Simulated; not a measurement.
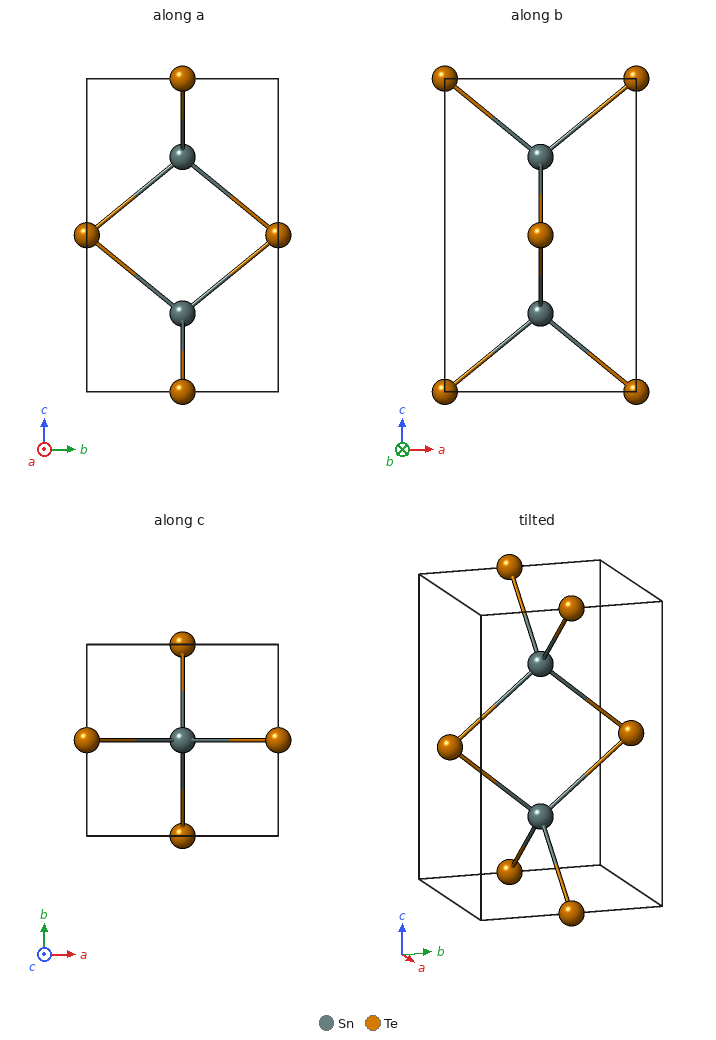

This ball-and-stick model is shown along the a axis, along the b axis, along the c axis and slightly off an axis. The conventional unit cell is drawn as a box.

Lattice parameters: a = 4.7326 Å, b = 4.7326 Å, c = 7.7403 Å, α = 90.000°, β = 90.000°, γ = 90.000°.

Question: Record the structure as a CIF in P1 with every atom of the cell.

Answer:
```cif
data_structure
_symmetry_space_group_name_H-M 'P 1'
_symmetry_Int_Tables_number 1
_cell_length_a 4.7326
_cell_length_b 4.7326
_cell_length_c 7.7403
_cell_angle_alpha 90.000
_cell_angle_beta 90.000
_cell_angle_gamma 90.000
_cell_volume 173.37
loop_
_atom_site_label
_atom_site_type_symbol
_atom_site_fract_x
_atom_site_fract_y
_atom_site_fract_z
_atom_site_occupancy
Sn1 Sn 0.5000 0.5000 0.2500 1
Sn2 Sn 0.5000 0.5000 0.7500 1
Te1 Te 0.0000 0.5000 0.0000 1
Te2 Te 0.5000 0.0000 0.5000 1
```

The cell started as a structure type filled with these elements by a generator (whether the compound takes this form wasn't checked). Earlier steps of the study may have refined or changed the cell and positions. The program was used for an electronic-structure calculation on it.

Run time: the PBE single point behind this (4 atoms in its input) took 2.3 min (wall time) on one thread of Arm Neoverse V1, with a peak memory of 0.84 GiB. Command: `dft run input.yaml --threads 1 --pin off --max-ram 2048MiB --backend cpu --events-out ev --progress --plain --runs-dir out`. The host was shared with other jobs. The program was a development build.
